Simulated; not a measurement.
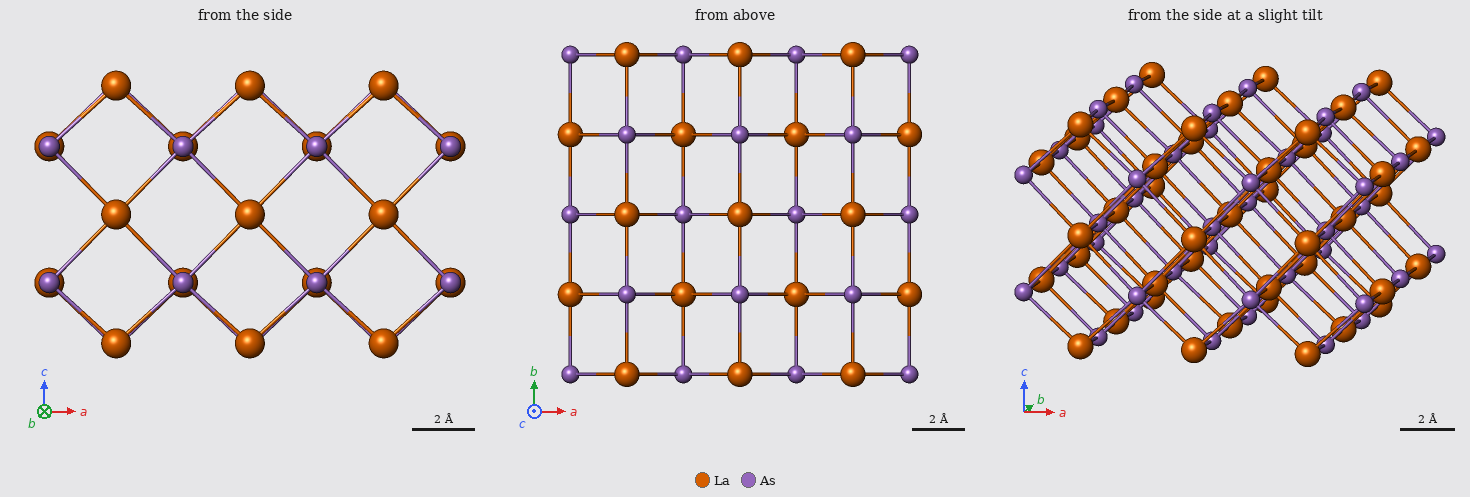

A ball-and-stick picture of a periodic slab, seen from the side, from above and from the side at a slight tilt. The surface normal points up in side views; the vacuum is left out. 3×2 cells are drawn in the plane, with atoms at the edges repeated.

The cell holds 5 La, 5 As. The slab was cut from bulk LaAs (Fm-3m).

**Name the terminations.**

The top face ends in As and La, the bottom face in As and La. The two faces are alike.

**How far does the slab extend along the normal?**

About 9 Å from the lowest to the highest atom.

**Give the sequence of planes from the top.**

Five planes: LaAs / LaAs / LaAs / LaAs / LaAs.

**Which crystal face is exposed?**

(1 1 0).

Method used: DFT PBE, scalar-relativistic, plane waves, PAW. It ran with plane waves up to 420 eV, an 8×6×1 k-point mesh, Gaussian smearing of 0.1 eV, no spin polarisation.

**Work functions?**

3.34 eV on both faces.

Provenance: a structure type filled with these elements by a generator (whether the compound takes this form wasn't checked); a slab was cut from it. The atoms were relaxed in a fixed cell with DFT PBE, scalar-relativistic, plane waves, PAW.

Timing: the PBE relaxation behind this (10 atoms in its input) took 5.8 min on 2 threads of Arm Neoverse V1, with a peak memory of 1.3 GiB. Command: `dft run input.yaml --threads 2 --pin off --max-ram 5632MiB --backend cpu --events-out ev --progress --plain --runs-dir out`. The host was shared, and the program was a development build.
